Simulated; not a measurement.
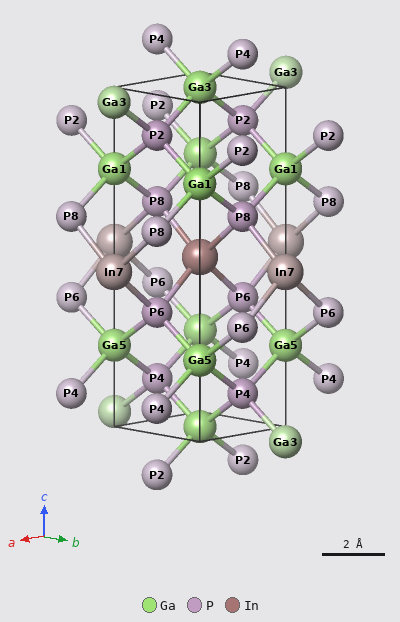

*The input geometry (ball-and-stick view of the cell of the calculation, seen at an oblique angle; neighbours outside the cell are drawn fainter; atoms are numbered from 1 in the order of the input). An atom can appear more than once, as a periodic image.*

Near neighbours in the periodic cell (some may lie outside the picture): Ga has 4 P at 2.37 to 2.38 Å; P has 4 Ga at 2.38 Å; P has 2 Ga at 2.37 Å and 2 In at 2.52 Å; In has 4 P at 2.52 Å.

**Run report: InGa3P4, band-structure calculation (part 1 of 2)**

System: InGa3P4 (8 atoms in the cell).
Method: DFT, HSE06, plane waves, PAW, no spin polarisation (unnamed code).

The structure was built on a prototype by a generator; it need not be a known phase. The geometry comes from this level: r2SCAN. Figures and captions count atoms from 1; the log counts them from 0 in places.

## Output
```
Warning: output.stress: scf.convergence.dr2_threshold = 1e-7 eV (the SCF's general default) is looser than the 8e-10 eV advised for a printed stress (1e-10 eV for each atom of the cell: 8). What an SCF threshold leaves in a stress goes as its square root, and in the free energy as the threshold itself, and one threshold admits the most on a small cell: of the crystals measured, under no hybrid functional and no lock of the moments, on runs that ended without the residual-converged pass, on stresses that held no estimate of that error, the worst erred by over 100 MPa in a component at 1e-7 eV an atom and by under 5 at 1e-10. Set scf.convergence.dr2_threshold to 8e-10 eV or tighter. The threshold is an SCF's pass mark: one that does not reach it within its budget of iterations ends unconverged, or closes short of it on a stop that the run arms, and scf.convergence.dr2_threshold's page says what that costs each kind of run
Warning: output.stress: scf.exx.energy_threshold = 1e-6 eV is looser than the 8e-8 eV advised for a stress under a hybrid functional (1e-8 eV for each atom of the cell: 8). Every SCF of the exchange loop can meet its threshold on dr2 while the loop round them stops early: no threshold on dr2 bounds what that leaves in the stress. Set scf.exx.energy_threshold to 8e-8 eV or tighter. The threshold is the loop's pass mark: a loop that does not reach it within its budget of cycles ends unconverged, and scf.exx.energy_threshold's page has the law
scf.n_extra_bands = 6 over 36 filled bands (N_el = 72.0): the run solves 42 bands
Engine: dft, x86_64-unknown-linux-gnu
Pseudopotentials: kind: paw
Pseudopotential: Ga, paw, valence charge 13, recommended cutoff 420 eV (normal), Ga.paw
Pseudopotential: P, paw, valence charge 5, recommended cutoff 420 eV (normal), P.paw
Pseudopotential: In, paw, valence charge 13, recommended cutoff 420 eV (normal), In.paw
Functional definition: HSE06
  parameter a = 0.25
  parameter omega = 0.11/bohr
  exchange = pbe_x - a*pbe_x_sr(omega) + a*exact_x_sr(omega)
  correlation = pbe_c
davidson cushion auto → on  (no smearing: the cushion is to keep the highest requested band from converging to the state above it; pin scf.eigensolver.cushion to override)
Crystal: 8 atoms, lattice volume = 172.394 Å³
Basis set: ecut = 420 eV, 3397 PW (Γ), exchange–correlation on 54×54×150 points (8 copies of the dense FFT grid, shifted against one another)
Bands: 42, of which v1, the nominal top of the filled ones, is band 36 counted from 1 (35 counted from 0)
Symmetry: 8 space group operations
Space group: P-4m2 (ITA 115), of the structure as read, at distance tolerance 5.6e-5 Å
k-points: 12 of 32
Non-local potential: Ga, projectors of the file, l = 0: 2, l = 1: 2, l = 2: 3, l = 3: 1
Non-local potential: P, projectors of the file, l = 0: 2, l = 1: 2, l = 2: 2
Non-local potential: In, projectors of the file, l = 0: 2, l = 1: 2, l = 2: 2, l = 3: 2
PAW form: soft (Blöchl's): semilocal exchange-correlation on the pseudo side does not see the compensation charge
PAW frozen core: Ga, regenerated for the run's functional, and the local potential with it (the file was generated under x = pbe(κ = 0.804, μ = 0.2195149727645171), c = pbe(β = 0.06672455060314922))
PAW frozen core: P, regenerated for the run's functional, and the local potential with it (the file was generated under x = pbe(κ = 0.804, μ = 0.2195149727645171), c = pbe(β = 0.06672455060314922))
PAW frozen core: In, regenerated for the run's functional, and the local potential with it (the file was generated under x = pbe(κ = 0.804, μ = 0.2195149727645171), c = pbe(β = 0.06672455060314922))
PAW one-centre angular grid: Ga, 590 points (default); XC on 64 Gauss nodes
PAW one-centre angular grid: P, 110 points (default); XC on 64 Gauss nodes
PAW one-centre angular grid: In, 590 points (default); XC on 64 Gauss nodes
Initial density: superposition of atomic densities (neutral atoms: chi_scale 0, normalization atom), corrected by the library's trained network
Initial wavefunctions: pseudopotential atomic-orbital guess
Functional: x = pbe(κ = 0.804, μ = 0.2195149727645171), c = pbe(β = 0.06672455060314922), warm-up for x = pbe(κ = 0.804, μ = 0.2195149727645171) + 0.25 (exact − pbe) at short range (hse, ω = 0.20786987370883472 Å⁻¹), c = pbe(β = 0.06672455060314922); HSE06 as pw.x's `hse` composes it (authors' and Libxc's form: `xc: wpbeh`)
SCF iter   1: F=—  HF=-19972.315560 eV  |F-HF|=—  |Δ(HF+E_count)|=         —  Δρ=1.47e-3  dr2=5.33e-3  ethr=1.77e-3  ⟨swp⟩=9.5  Hψ=2404  notcnv=0
preconditioner: auto → none  [insulator: Δε(μ)=1.305 eV  Ē_g=13.378 eV  n_scr=48 (ndim 8)  ℏωp=24.0 eV  f_vac=0.014]
SCF iter   2: F=—  HF=-19972.320383 eV  |F-HF|=—  |Δ(HF+E_count)|=   4.82e-3  Δρ=6.57e-4  dr2=4.03e-3  ethr=7.40e-6  ⟨swp⟩=6.0  Hψ=2102  notcnv=0  defer=12
SCF iter   3: F=—  HF=-19972.320267 eV  |F-HF|=—  |Δ(HF+E_count)|=   1.16e-4  Δρ=4.54e-4  dr2=2.81e-3  ethr=5.59e-6  ⟨swp⟩=5.0  Hψ=1317  notcnv=0  defer=4
SCF iter   4: F=—  HF=-19972.319948 eV  |F-HF|=—  |Δ(HF+E_count)|=   3.19e-4  Δρ=2.45e-4  dr2=3.81e-4  ethr=3.90e-6  ⟨swp⟩=3.2  Hψ=1153  notcnv=0  defer=3
iter 5 solved again at ethr=4.02e-8 eV; its pass at ethr=5.30e-7 eV (dr2=2.89e-5 eV) is discarded
SCF iter   5: F=-19972.319936 eV  HF=-19972.319951 eV  |F-HF|=1.51e-5  |Δ(HF+E_count)|=   3.36e-6  Δρ=8.45e-5  dr2=2.82e-5  ethr=4.02e-8  ⟨swp⟩=3.3  Hψ=2394  notcnv=0  defer=2
SCF 1 stopped early in 5 iterations: F = -19972.319936 eV  dr2 = 2.82e-5
  greatest PAW one-centre occupation: 0.994 electrons in one spin orbital (limit 2), on the Ga atom at site 4 (counted from 0), in its partial waves of l = 2
Initial density: handed on by an earlier stage of this run
Initial wavefunctions: those handed on with the density
Functional: x = pbe(κ = 0.804, μ = 0.2195149727645171) + 0.25 (exact − pbe) at short range (hse, ω = 0.20786987370883472 Å⁻¹), c = pbe(β = 0.06672455060314922); HSE06 as pw.x's `hse` composes it (authors' and Libxc's form: `xc: wpbeh`)
Exchange kernel: α = 0.2500, screened, ω = 0.2079 Å⁻¹, Wigner–Seitz truncation, v(0) = 1037.4856 eV·Å³, q-mesh 4×4×2, nearest image of the exchange supercell L = 15.71 Å, pair-density grid 20×20×50, without the augmentation charges, whose exchange is taken in its separable form by FFT convolution over the k-point mesh (sized by the pseudopotential files, 27×27×75 at the most), smooth part of the exact exchange by density-matrix convolution
Frozen-core exchange: fock
SCF iter   1: F=—  HF=-19980.056609 eV  |F-HF|=—  |Δ(HF+E_count)|=         —  Δρ=1.13e-2  dr2=9.07e-2  ethr=3.91e-7  ⟨swp⟩=8.5  Hψ=3180  notcnv=0
preconditioner: auto → none  [insulator: Δε(μ)=2.138 eV  Ē_g=15.863 eV  n_scr=48 (ndim 8)  ℏωp=24.0 eV  f_vac=0.012]
SCF iter   2: F=—  HF=-19980.013138 eV  |F-HF|=—  |Δ(HF+E_count)|=   4.35e-2  Δρ=2.34e-3  dr2=9.33e-3  ethr=3.91e-7  ⟨swp⟩=5.1  Hψ=2384  notcnv=0
SCF iter   3: F=—  HF=-19980.041339 eV  |F-HF|=—  |Δ(HF+E_count)|=   2.82e-2  Δρ=2.87e-3  dr2=5.85e-3  ethr=3.91e-7  ⟨swp⟩=5.1  Hψ=2248  notcnv=0
SCF iter   4: F=—  HF=-19980.040655 eV  |F-HF|=—  |Δ(HF+E_count)|=   6.84e-4  Δρ=1.02e-3  dr2=1.35e-3  ethr=3.91e-7  ⟨swp⟩=4.5  Hψ=1928  notcnv=0
SCF iter   5: F=—  HF=-19980.041185 eV  |F-HF|=—  |Δ(HF+E_count)|=   5.30e-4  Δρ=4.25e-4  dr2=3.46e-3  ethr=3.91e-7  ⟨swp⟩=4.9  Hψ=1568  notcnv=0  recentre
SCF iter   6: F=—  HF=-19980.040578 eV  |F-HF|=—  |Δ(HF+E_count)|=   6.07e-4  Δρ=6.74e-5  dr2=6.95e-5  ethr=3.91e-7  ⟨swp⟩=4.8  Hψ=1407  notcnv=0  defer=2
SCF iter   7: F=—  HF=-19980.041421 eV  |F-HF|=—  |Δ(HF+E_count)|=   8.43e-4  Δρ=2.07e-4  dr2=3.61e-5  ethr=1.71e-8  ⟨swp⟩=5.2  Hψ=2200  notcnv=0  defer=1
SCF iter   8: F=-19980.041393 eV  HF=-19980.041394 eV  |F-HF|=5.08e-7  |Δ(HF+E_count)|=   2.76e-5  Δρ=2.30e-5  dr2=1.23e-6  ethr=1.71e-8  ⟨swp⟩=4.0  Hψ=1750  notcnv=0
SCF 2 stopped early in 8 iterations: F = -19980.041393 eV  dr2 = 1.23e-6
  Residual-converged pass: ⟨swp⟩=4.0  Hψ=1445  notcnv=0  max |occ|·‖R‖ = 6.6e-6 eV (tolerance 6.7e-6 eV)  dr2=1.24e-6  dr2_onsite=3.04e-8  max |Δocc| = 0.0e0
  greatest PAW one-centre occupation: 0.995 electrons in one spin orbital (limit 2), on the Ga atom at site 4 (counted from 0), in its partial waves of l = 2
hybrid outer 1: dexx = +3.439e-2 eV, tail = 9.64e-5 eV
Exchange kernel: α = 0.2500, screened, ω = 0.2079 Å⁻¹, Wigner–Seitz truncation, v(0) = 1037.4856 eV·Å³, q-mesh 4×4×2, nearest image of the exchange supercell L = 15.71 Å, pair-density grid 20×20×50, without the augmentation charges, whose exchange is taken in its separable form by FFT convolution over the k-point mesh (sized by the pseudopotential files, 27×27×75 at the most), smooth part of the exact exchange by density-matrix convolution
Frozen-core exchange: fock
SCF iter   1: F=—  HF=-19980.040555 eV  |F-HF|=—  |Δ(HF+E_count)|=         —  Δρ=4.73e-5  dr2=6.98e-6  ethr=6.69e-7  ⟨swp⟩=3.1  Hψ=1206  notcnv=0
preconditioner: auto → none  [insulator: Δε(μ)=2.196 eV  Ē_g=15.717 eV  n_scr=48 (ndim 8)  ℏωp=24.0 eV  f_vac=0.012]
SCF iter   2: F=—  HF=-19980.040556 eV  |F-HF|=—  |Δ(HF+E_count)|=   5.22e-7  Δρ=1.57e-5  dr2=7.09e-7  ethr=7.98e-9  ⟨swp⟩=4.4  Hψ=1810  notcnv=0
SCF iter   3: F=—  HF=-19980.040559 eV  |F-HF|=—  |Δ(HF+E_count)|=   3.06e-6  Δρ=1.25e-5  dr2=3.06e-7  ethr=3.71e-10  ⟨swp⟩=5.3  Hψ=1871  notcnv=0
SCF iter   4: F=—  HF=-19980.040559 eV  |F-HF|=—  |Δ(HF+E_count)|=   5.95e-8  Δρ=2.70e-6  dr2=2.07e-8  ethr=3.71e-10  ⟨swp⟩=3.0  Hψ=1437  notcnv=0
SCF iter   5: F=—  HF=-19980.040559 eV  |F-HF|=—  |Δ(HF+E_count)|=   9.60e-8  Δρ=1.86e-6  dr2=8.68e-9  ethr=1.08e-11  ⟨swp⟩=5.8  Hψ=2014  notcnv=0  defer=6
SCF iter   6: F=—  HF=-19980.040559 eV  |F-HF|=—  |Δ(HF+E_count)|=   4.85e-9  Δρ=4.10e-7  dr2=1.16e-9  ethr=1.01e-11  ⟨swp⟩=4.1  Hψ=1575  notcnv=0
SCF iter   7: F=-19980.040559 eV  HF=-19980.040559 eV  |F-HF|=3.93e-10  |Δ(HF+E_count)|=   7.48e-9  Δρ=5.82e-7  dr2=7.04e-10  ethr=1.00e-12  ⟨swp⟩=6.4  Hψ=1961  notcnv=0
SCF 3 converged in 7 iterations: F = -19980.040559 eV  dr2 = 7.04e-10
  Residual-converged pass: ⟨swp⟩=2.6  Hψ=893  notcnv=0  max |occ|·‖R‖ = 8.7e-7 eV (tolerance 8.9e-7 eV)  dr2=7.04e-10  dr2_onsite=3.13e-11  max |Δocc| = 0.0e0
```

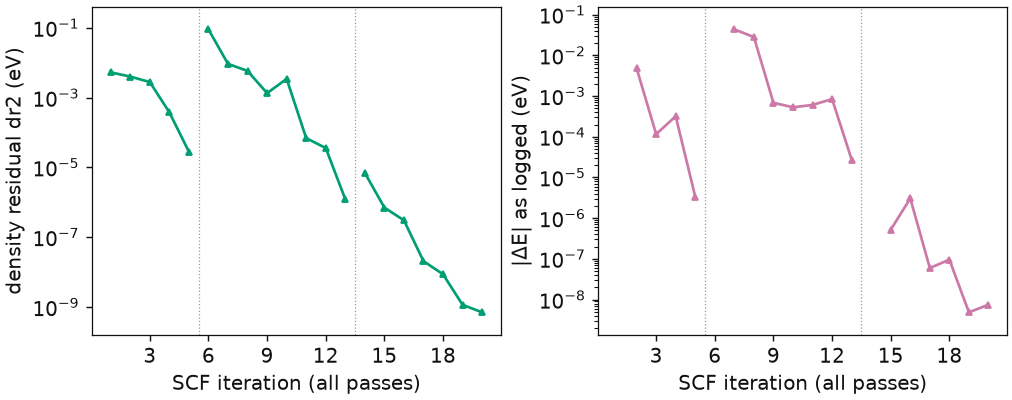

*Convergence of the self-consistent field: density residual dr2 and size of the energy change against the SCF iteration. The run starts with a semilocal functional; after that each stretch between dotted lines is one SCF of the hybrid functional between two exact rebuilds of the exchange operator by the outer loop. Early passes are stopped at a loose threshold.*

The passes take 5, 8 and 7 iterations.

```
hybrid outer 2: dexx = +3.612e-6 eV, tail = 5.76e-8 eV, Δε = 4.13e-3 eV (about 1.13e-4 eV left of the loop's levels), ΔF = 4.25e-3 eV/Å (tail 6.88e-4)
NSCF: frozen V_eff on 6 k-points
hybrid SCF converged: 2 outer / 15 inner (+5 warm-up), last move |dexx| = 3.61e-6 eV, tail = 5.76e-8 eV
Stability not checked: this state was not tested for a lower state beside it, because the functional holds exact exchange (a hybrid, or Hartree-Fock), whose exchange loop this test does not read (fock_operator; see scf.lower_state_search)
Free energy (F): -19980.040559 eV
Frozen-core exchange: fock
Harris-Foulkes:  -19980.040559 eV  (|F-HF|=3.93e-10)
Internal energy: -19980.040559 eV  (E = F + TS)
E sigma→0 (E₀):  -19980.040559 eV
Fermi energy:    6.647497 eV
--- Per-component energies (eV) ---
  E_band       = -369.755967
  E_kinetic    = 869.312430
  E_local      = -8081.957225  (includes V_loc(G=0)·N_el)
  E_nonlocal   = 1781.569836
  E_hartree    = 3655.914804
  E_xc         = -537.373693
  E_vxc        = -415.454220  (∫ρ·V_xc dr)
  E_exx        = -209.257625  (= α·E_x^exact, valence–valence)
  E_paw        = -12336.959296  (= ΣΔE_a)
  E_vpaw       = -1416.540591  (= ΣTr[D̂ρ^β])
  E_aug_tail   = -0.000312  (compensation charges beyond the density's cutoff)
  E_ewald      = -5121.834836
  E_core_change = 0.545359  (= ΣΔE_core)
  E_smearing   = -0.000000  (= −TS)
  E_closure    = -0.000000  (closes the sum)
  Σ components = -19980.040559   (vs F -19980.040559, Δ=0.00e0)
```

Run time: the HSE06 single point behind this (8 atoms in its input) took 2.3 min (wall time) on 4 threads of Intel Xeon Platinum 8259CL (Skylake/Cascade Lake), with a peak memory of 2.6 GiB. The command was `dft run input.yaml --threads 4 --pin off --max-ram 6451MiB --backend cpu --events-out ev --progress --plain --runs-dir out`. The host was shared, so the time is rough. The unnamed code was a development build.
